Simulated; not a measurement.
# LaFeO$_{3}$: what the fields show

```
La Fe O
1.0
     3.91828    0.00000    0.00000
     0.00000    3.91828    0.00000
     0.00000    0.00000    3.91828
La Fe O
1 1 3
Direct
  0.00000 0.00000 0.00000
  0.50000 0.50000 0.50000
  0.00000 0.50000 0.50000
  0.50000 0.50000 0.00000
  0.50000 0.00000 0.50000
```

Space group Pm-3m; a generated structure, not necessarily the stable one; built by placing these elements on a known structure type; Hubbard U of 5.3 eV on Fe d only; spin-polarised.

Level of theory: DFT PBEsol+U, scalar-relativistic, plane waves, PAW.

The density is the valence pseudo-density of a PAW calculation; it isn't the true density close to the nuclei.

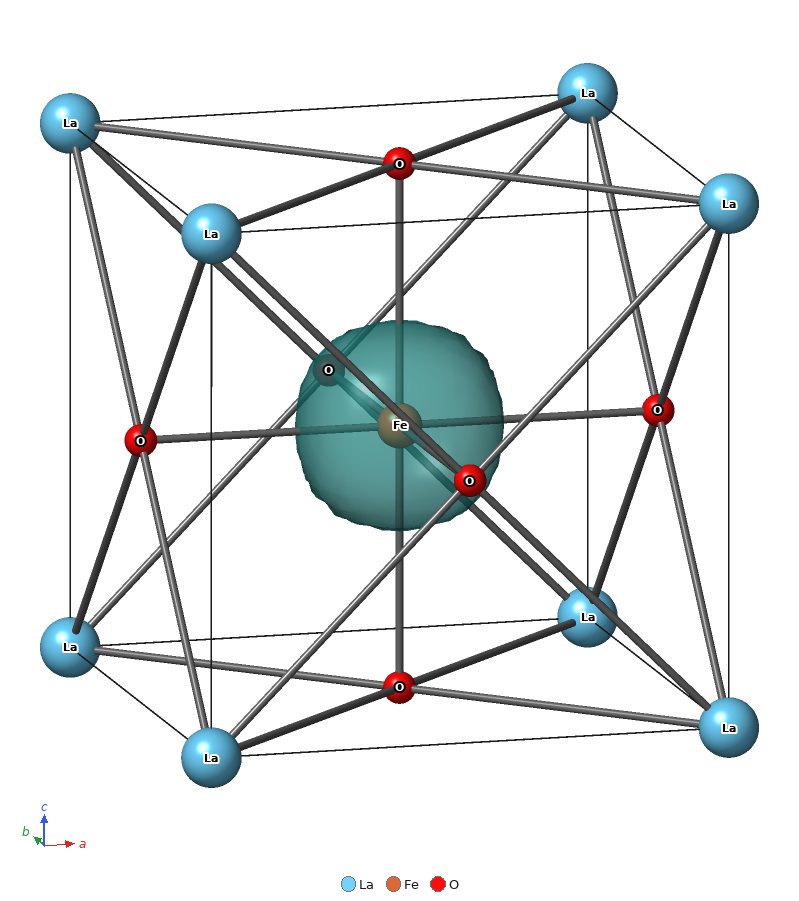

Figure 1. Isosurface of the spin density at +0.4 e/Å³ (teal), seen slightly off an axis. Sticks mark near contacts.

Question: Which atoms carry the moments, and with what signs?

Answer: The spin density sits on Fe: +4.0 μB in one cell of 5 atoms, with smaller moments on other sites: O (up to +0.20 μB): parallel moments, as they must be, since the calculation's own cell holds one magnetic site. The cell of the calculation (5 atoms) carries 5.0 μB of net spin moment.

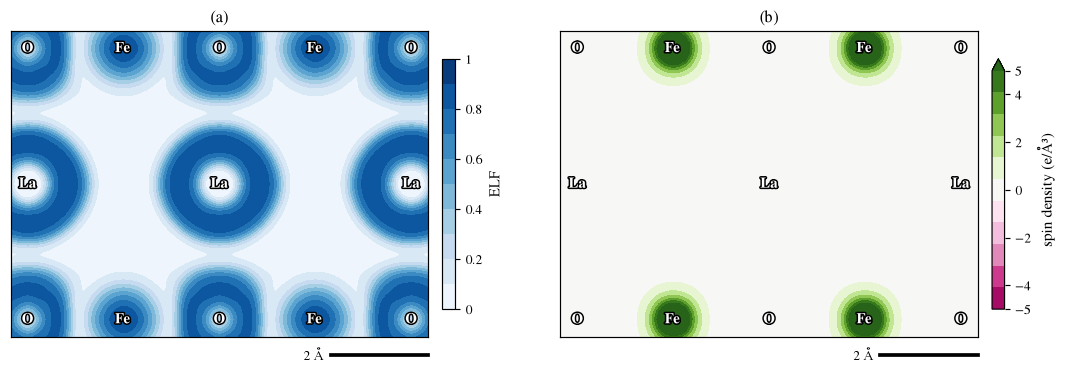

Figure 2. (a) ELF; (b) spin density on the (110) plane of the conventional cell.

Question: What do the fields say about this system?

Answer: The section cuts through La, Fe and O sites.
Fe–O (1.96 Å): the ELF peaks at about 0.85 in the valence shell of O, 0.6 Å from its nucleus, and is about 0.20 at the midpoint (no shared electron pair shows on this line).
La–O (2.77 Å): the ELF is about 0.10 at the midpoint: a largely ionic contact.
The features right at La and Fe lie inside the PAW spheres, where the map follows smoothed inner orbitals and isn't to be read closely.

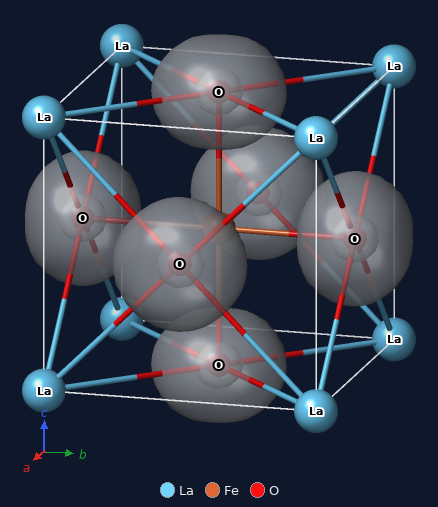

Figure 3. Isosurface of the ELF at 0.65 (grey), seen slightly off an axis. Core shells and regions of very low density are left out. Sticks mark near contacts.

Question: Where are the electrons localised?

Answer: The surface consists of three regions wrapped around O (the valence shell of each), counted in one cell of 5 atoms. Any copies at cell faces, edges or corners count once.

Question: Metal or insulator at this level of theory?

Answer: It is gapped, with a Kohn–Sham gap of 0.35 eV on the k-point mesh (the band edges may lie off the mesh, which would make the gap smaller).

Cost: the PBEsol+U cell relaxation behind this (5 atoms in its input) took 9.4 s of wall time on 8 threads of Arm Neoverse V2, with a peak memory of 0.31 GiB. The command was `dft run input.yaml --threads 8 --pin off --max-ram 14336MiB --backend cpu --events-out ev --progress --plain --runs-dir out`. The host was shared with other jobs. The program was a development build.
